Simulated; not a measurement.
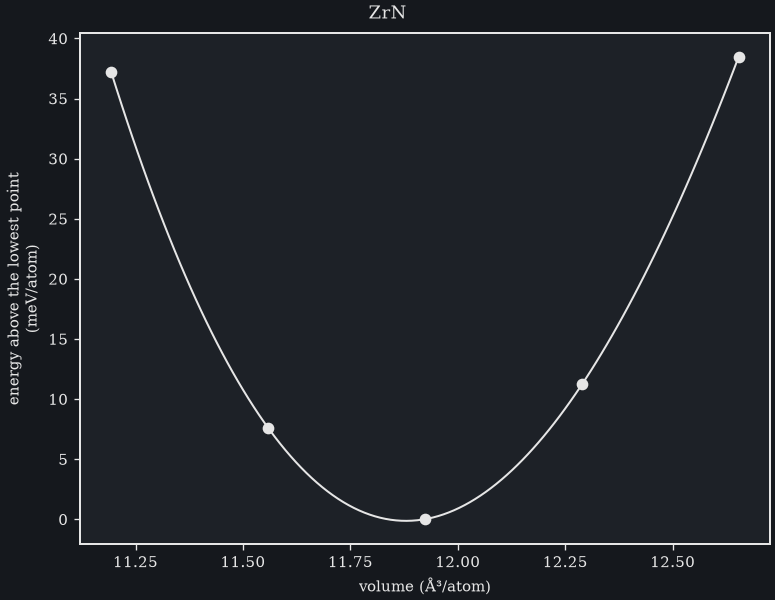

The figure shows the energy above the lowest point against volume for ZrN, space group Fm-3m (No. 225) (one of a set of cubic test structures, which need not be the stable phase).

Calculation (development build): equation of state of a cubic crystal from periodic Kohn-Sham density functional theory without spin, third-order Birch-Murnaghan fit to the free energies; pressure corrected for the finite basis. Level: HSE06.

structure type rock salt; atoms in cell 2; space group number 225; lattice centring face-centred primitive; k mesh 4×4×4; occupation method Fermi–Dirac; occupation width 0.1 eV; wave cutoff 420 eV; datasets soft-1 PAW; density tolerance 1e-10 eV; bands 13; density cutoff ratio 4; search for lower states default; exchange singularity regularized.

From this curve and the settings, what does the calculation give for the pressure at the same points?

The pressure falls from 18.3 GPa at volume 11.19 Å³/atom to −15.1 GPa at 12.65 Å³/atom, and changes sign near 11.88 Å³/atom.

```json
{"volume (Å³/atom)": "11.19", "pressure (GPa)": "18.3"}
{"volume (Å³/atom)": "11.56", "pressure (GPa)": "7.9"}
{"volume (Å³/atom)": "11.92", "pressure (GPa)": "-1.0"}
{"volume (Å³/atom)": "12.29", "pressure (GPa)": "-8.6"}
{"volume (Å³/atom)": "12.65", "pressure (GPa)": "-15.1"}
```

Note: coarse k-mesh, values are not converged in k.
